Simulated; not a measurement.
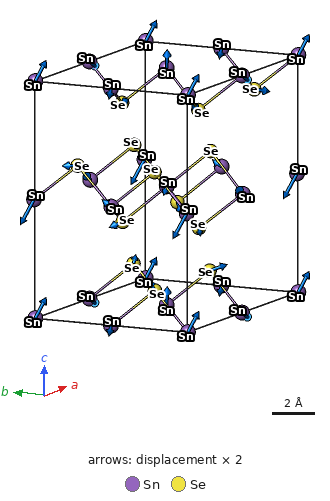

This is a relaxation of solid Sn₈Se₁₃ (a generated structure, set up in P1) (coarse preliminary run). The starting structure is drawn; blue arrows show the displacements (the part carried along by the change of the cell is left out), magnified 2 times.

A ball-and-stick model of the cell of the calculation, seen from a free direction.

Case: 3 of 16 Se atoms taken out at random.

These are results of an electronic-structure code, DFT PBEsol, scalar-relativistic, plane waves, PAW, not measurements. Set-up: plane-wave cutoff 420 eV; k-point mesh 2 × 2 × 1; occupations gaussian; smearing width 0.1 eV; mesh shifted by (0.5, 0.5, 0); no spin polarisation; cell and atoms relaxed; force threshold 0.04 eV/Å; at most 50 steps.

> Atoms of which element are displaced furthest, and by how much?

Tin: up to 0.71 Å, against 0.47 Å for selenium.

> What did the optimiser do to the structure, and how much energy did it gain?

After 13 accepted moves (15 points after the start) the energy has fallen by 78.8 meV per atom. The largest force component goes from 0.82 to 0.017 eV/Å. The pressure goes from 0.46 to −0.01 GPa. The line search rejected the trial step at point 13 of the run, counted from 0. At 1 point the geometry stayed and the basis and grid were re-selected for the new cell (energy shift of 0.1 meV per atom at most each time). The atom that moves furthest relative to the cell is a Sn atom (0.71 Å along [−3 1 −3]). By element the largest moves are Sn 0.71 Å, Se 0.47 Å. The volume changes by −4.1 %, with a 7.638 → 7.557 Å (−1.1 %), b 7.638 → 7.414 Å (−2.9 %), c 12.294 → 11.776 Å (−4.2 %), α 90.0° → 86.9°, β 90.0° → 96.5°, γ 120.0° → 114.6°. Among the contacts that change: Se–Se 3.691 → 3.044 Å, Se–Se 3.751 → 3.149 Å, Se–Se 3.827 → 3.320 Å, Se–Se 3.792 → 3.320 Å. Among the angles between lasting bonds that change: Se–Sn–Se 179.6° → 154.5°, Se–Sn–Se 179.8° → 155.8°, Se–Sn–Se 178.5° → 154.7°. The space group stays P1 (No. 1).

Limits of the set-up: without a dispersion correction the spacing of layers or molecules that only dispersion holds together is unreliable.

Timing: the PBEsol cell relaxation behind this (21 atoms in its input) took 4.2 min of wall time on 4 threads of Arm Neoverse V2, with a peak memory of 1.5 GiB. Command: `dft run input.yaml --threads 4 --pin off --max-ram 9216MiB --backend cpu --events-out ev --progress --plain --runs-dir out`. The host was shared with other jobs. The program was a development build.
